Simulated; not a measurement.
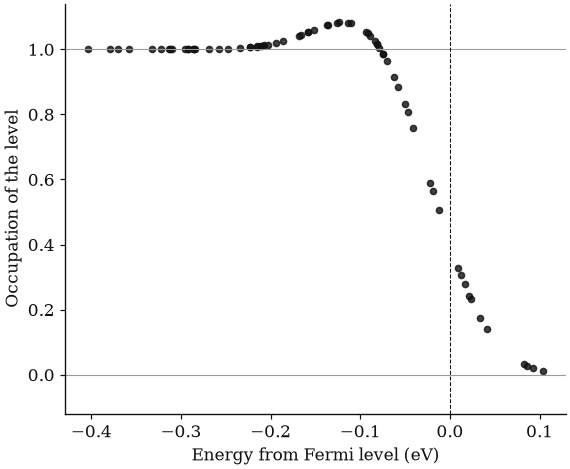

Occupations of the one-electron levels of the k mesh against their energy, from a run on LiPtF₆, space group R-3 (No. 148), 8 atoms in the cell, with the program.

Name the smearing function and its width.

cold (Marzari-Vanderbilt) smearing with a width of 0.084 eV. The occupations overshoot 1 below the Fermi level (up to 1.08) but never turn negative, and they are not symmetric about it.

Timing: the run behind this (8 atoms in its input) needed 6.8 s of wall time on one thread of AMD EPYC 9R45 (Zen 5). The host was shared with other jobs. The program was a development build.
